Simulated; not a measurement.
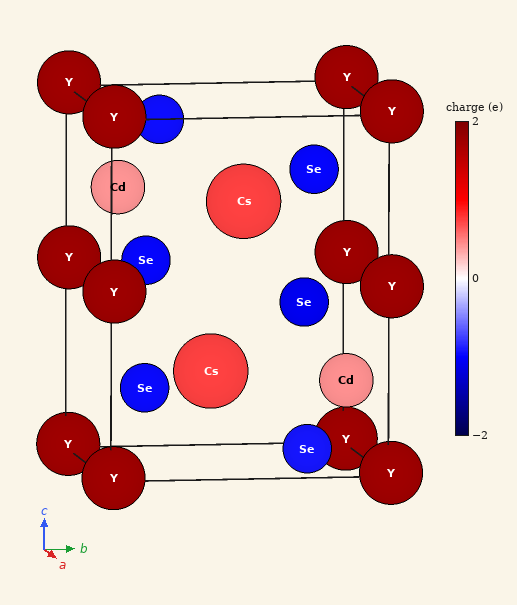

An orthographic spheres-only view of the structure, slightly off an axis. The parallelepiped is the cell (the run's own, in a reduced setting). The atoms of this CsYCdSe₃ cell are coloured by their Bader charge.

The calculation used DFT, PAW plane waves, LDA, with a basis cut at 420 eV, k-points about 0.32 Å⁻¹ apart, Fermi-Dirac smearing of 0.071 eV, no spin polarisation.

**What charges do the elements carry?**

Most positive: Y; most negative: Se. Charges: about Cs +0.7 e; Y +1.7 to +1.8 e; Cd +0.4 e; Se -1.1 to -0.9 e.

The geometry is that of a generated cell, made by putting these elements into a known structure type (the compound may or may not exist in this form), with the atoms shaken, without relaxation. It was run through an electronic-structure code as a DFT input.

At this level of theory the cell isn't at rest (compressed, at 5 GPa and force components up to 3.4 eV/Å), so its distances can differ from those at equilibrium, the more so the softer the solid.

Timing: the run behind this (12 atoms in its input) needed 2.6 min of wall time on one thread (processor not recorded). The program was a development build.
